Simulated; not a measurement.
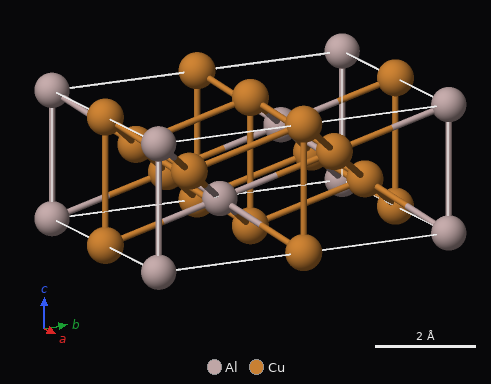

Structure drawing (ball-and-stick), viewed slightly off an axis. The parallelepiped is the conventional unit cell. Cell: a = 8.23 Å, b = 8.23 Å, c = 2.60 Å, α = 90.00°, β = 90.00°, γ = 120.00°.

The initial geometry was a structure type filled with these elements by a generator (whether the compound takes this form wasn't checked). Earlier steps of the study may have refined or changed the cell and positions. It went into a calculation with the program.

Question: State composition, symmetry and coordination.

Answer: It has the composition AlCu$_{3}$. The atoms follow space group R-3m (No. 166); the Bravais lattice is rhombohedral (trigonal R). In the cell are 3 Al, 9 Cu, which makes 3 formula units. The coordination shell of Al holds six Cu and two Al in a cubic arrangement (about 2.5 Å to Cu, 2.6 Å to Al). Cu sits among six Cu and two Al in a cubic arrangement (about 2.5 to 2.6 Å to Cu, 2.5 Å to Al). The bonds build a three-dimensional framework.

Method used: unnamed code, DFT PBE, scalar-relativistic, plane waves, PAW. It ran with cutoff 420 eV, k-points about 0.14 Å⁻¹ apart, Gaussian smearing of 0.1 eV, no spin polarisation.

Question: Does it come out as a metal, or with a gap?

Answer: No gap: in this calculation bands cross the Fermi level.

Question: State the Bader charges by element.

Answer: Al +1.07 e; Cu -0.36 e.

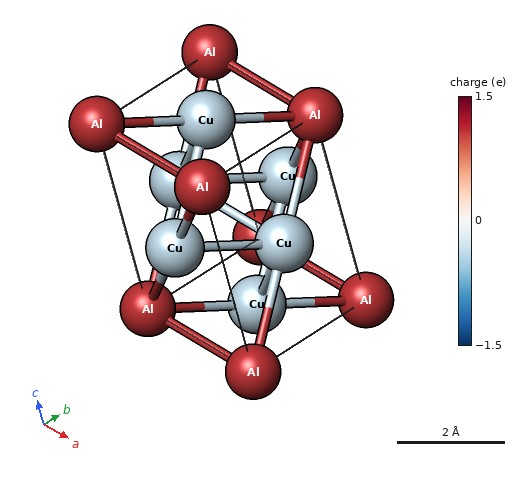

The atoms coloured by those charges. The run's cell of 4 atoms is drawn in a reduced setting, so axes and origin can differ from the first picture.

Question: Is the structure relaxed at this level of theory?

Answer: Yes. All forces vanish to within 0.01 eV/Å. The pressure is 0.0 GPa, close to zero.

Cost: the PBE single point behind this (4 atoms in its input) took 1.7 min of wall time on one thread of Intel Xeon 6975P-C (Granite Rapids), with a peak memory of 1.5 GiB. Launch command: `dft run input.yaml --threads 1 --pin off --max-ram 2560MiB --backend cpu --events-out ev --progress --plain --runs-dir out`. The host was shared, so the time is rough. The program was a development build.
